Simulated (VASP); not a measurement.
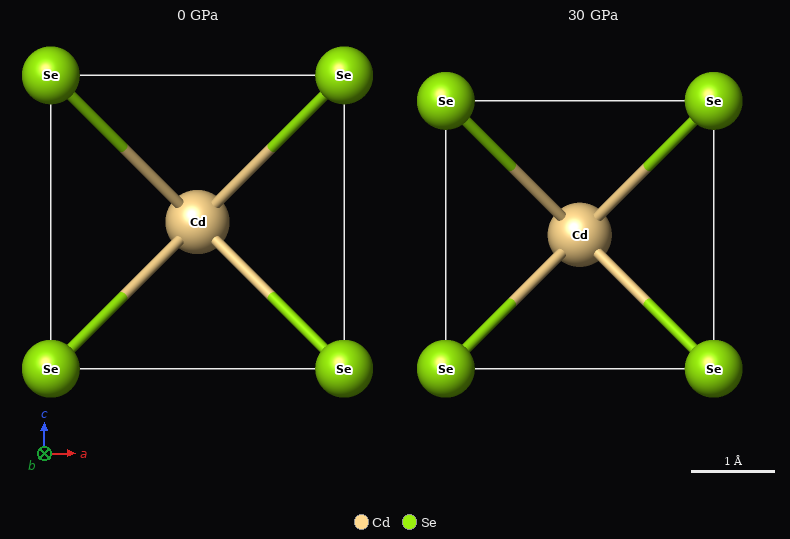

A crystal of CdSe (a generated structure, set up in Pm-3m), relaxed (cell and atoms) at several target pressures. The picture shows the first and the last member. Style: ball-and-stick. Shown: the cell of the calculation, along the b axis.

Computed with VASP 6.6.1: PBE, VASP PAW PBE potentials, recommended. Set-up: plane-wave cutoff 600 eV; k-point mesh 8 × 8 × 8; occupations fermi-dirac; smearing width 0.05 eV; no spin polarisation.

| pressure (GPa) | volume (Å³/atom) | a (Å) |
| --- | --- | --- |
| 0 | 22.609 | 3.563 |
| 2 | 21.870 | 3.523 |
| 5 | 20.993 | 3.476 |
| 10 | ? | ? |
| 20 | 18.300 | 3.320 |
| 30 | 17.209 | 3.253 |

Q: Fill in the missing row.

A: Murnaghan's form V = V₀(1 + B′P/B₀)^(−1/B′), with V₀ = 22.609 Å³ from the row at zero pressure, fits the other rows with B₀ = 57.0 GPa and B′ = 4.40 (largest miss 0.014 Å³). At 10 GPa it gives 22.609 × (1 + 4.40 × 10/57.0)^(−1/4.40) = 19.853 Å³ per atom. The calculation gives 19.868 Å³/atom (a = 3.412 Å). The estimate is 0.015 Å³/atom too low. From the first member to the last: Se–Se 3.563 → 3.253 Å, Cd–Se 3.085 → 2.817 Å.

The whole series:

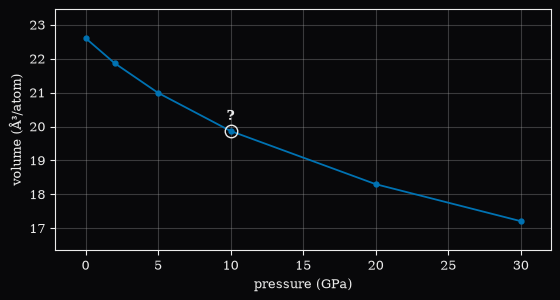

Run times: 6 timed runs behind this (PBE cell relaxation; inputs of 2 atoms) took 16 to 64 s of wall time each (median 34 s), on one MPI rank of Intel Xeon Platinum 8488C (Sapphire Rapids). Launch command: `mpirun -np 1 vasp_std > vasp.out`. The hosts were shared, so the times are rough.
